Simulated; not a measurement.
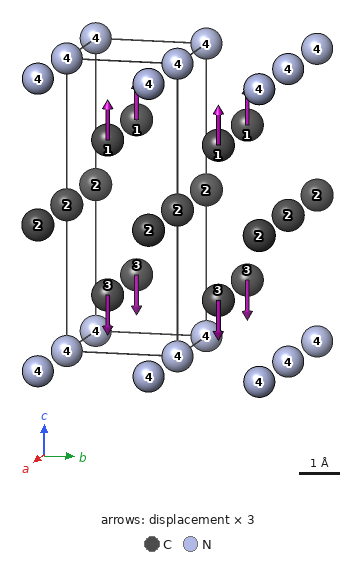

This is a relaxation of crystalline C$_{3}$N (a generated structure, set up in P4/mmm) (coarse preliminary run). The starting structure is drawn; purple arrows show the displacements (the part carried along by the change of the cell is left out), magnified 3 times.

Style: ball-and-stick. Shown: the cell of the calculation, repeated 2 × 2 × 1 with one cell outlined, slightly off an axis.

Method: DFT PBE, scalar-relativistic, plane waves, PAW.

The input:
```yaml
crystal:
  lattice:
    - [2.88621036, 0.0, 0.0]
    - [0.0, 2.88621036, 0.0]
    - [0.0, 0.0, 7.50641687]
  atoms:
    - { symbol: C, position: [0.5, 0.5, 0.76481336], spin: 1.0 }
    - { symbol: C, position: [0.0, 0.0, 0.5], spin: 1.0 }
    - { symbol: C, position: [0.5, 0.5, 0.23518664], spin: 1.0 }
    - { symbol: "N", position: [0.0, 0.0, 0.0], spin: 1.0 }
basis:
  ecutwfc: 420
kpoints:
  mp_grid: { grid: [6, 6, 2] }
hamiltonian:
  xc: pbe
scf:
  occupations: { method: gaussian, width: 0.1 }
  lower_state_search: "off"
output:
  forces: true
  stress: true
  eigenvalues: true
  populations: true
magnetization:
  spin_polarized: true
relax:
  adjacent_minimum: "off"
  f_tol: 0.04
  max_steps: 70
  cell: { stress_tol: 0.4 }
```

Command:
```bash
dft run input.yaml --threads 1 --pin off --max-ram 2560MiB --backend cpu --events-out ev --progress --plain --runs-dir out
```

Question: Which element moves most?

Answer: Carbon: up to 0.35 Å, against 0.00 Å for nitrogen.

Question: What did the optimiser do to the structure, and how much energy did it gain?

Answer: The largest moves relative to the cell, 0.35 Å, are those of C1 and C3. C3 goes along −c. N stays in place. The drawn cell changes as follows: a = b 2.886 → 2.699 Å (−6.5 %), c 7.506 → 4.464 Å (−40.5 %); the volume changes by −48.0 %. Near-neighbour distances that change, for instance: C1–C3 3.531 → 1.400 Å, C2–N4 3.753 → 2.232 Å, C1–N4 2.698 → 2.033 Å, C1–C2 2.849 → 2.447 Å. New near contacts form, among them: C1–C3 (3.53 → 1.40 Å). The space group stays P4/mmm (No. 123). After 15 accepted moves (17 points after the start) the energy has fallen by 1699 meV per atom. Largest force component: 0.082 eV/Å at the start, 0.022 eV/Å at the end. Pressure: −21.73 GPa at the start and −0.04 GPa at the end. At 2 points the geometry stayed and the basis and grid were re-selected for the new cell (energy shift of 2.8 meV per atom at most each time). The program noted that the starting moments weren't kept. The run may lie on a higher electronic state than the lowest, so the end point isn't shown to be the ground-state structure.

Limits of the set-up: the k-point mesh may be coarse for a cell with partly filled bands.

Run time: a run of the PBE cell relaxation behind this (4 atoms in its input) needed 30 s on one thread of AMD EPYC 9R45 (Zen 5), with a peak memory of 0.39 GiB. The host was shared with other jobs. The program was a development build.
